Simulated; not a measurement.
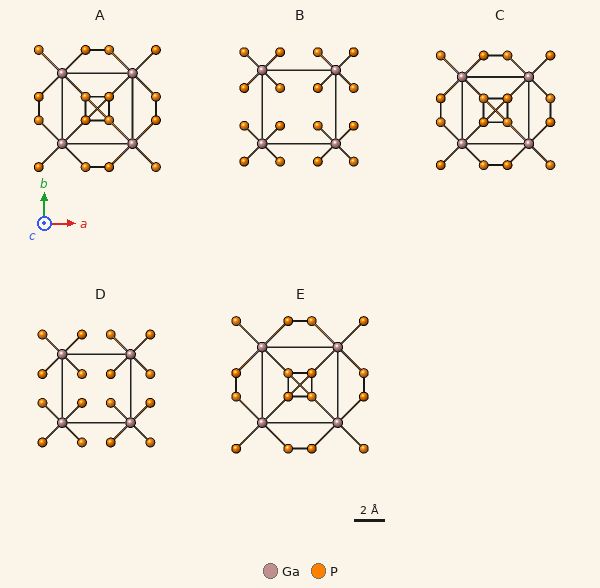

5 geometries from one relaxation of crystalline GaP4 (a generated structure, set up in P-43m) (coarse preliminary run), in shuffled order. The picture is a ball-and-stick view of the cell of the calculation, seen along the c axis.

These are results of an electronic-structure code, DFT PBE, scalar-relativistic, plane waves, PAW, not measurements. Settings: plane-wave cutoff 420 eV; k-point mesh 4 × 4 × 4; occupations gaussian; smearing width 0.1 eV; no spin polarisation; cell and atoms relaxed; force threshold 0.04 eV/Å; at most 70 steps.

Put them in the order of the run, from the start to the converged end.

Answer. B, D, C, A, E. They are steps 0, 2, 4, 7, 11, at +1204 meV per atom, +490 meV per atom, +196 meV per atom, +58.1 meV per atom relative to the last. The largest moves relative to the cell, 0.88 Å, are those of P atoms. Ga stays in place. The volume changes by +8.4 %, with a = b = c 4.947 → 5.083 Å (+2.7 %). Near-neighbour distances that change, for instance: P–P 3.585 → 2.239 Å, Ga–P 2.089 → 3.031 Å. The space group stays P-43m (No. 215). After 9 accepted moves (11 points after the start) the energy has fallen by 1204 meV per atom. Largest force component: 2 eV/Å at the start, 0.024 eV/Å at the end. Pressure: 5.42 GPa at the start and −0.01 GPa at the end. The line search rejected the trial step at point 5 of the run, counted from 0. At 1 point the geometry stayed and the basis and grid were re-selected for the new cell (energy shift of 0.4 meV per atom at most each time). Cost: 85 s on 1 thread of Intel(R) Xeon(R) Processor @ 2.50GHz (Skylake/Cascade Lake) (shared host), peak memory 0.36 GiB.
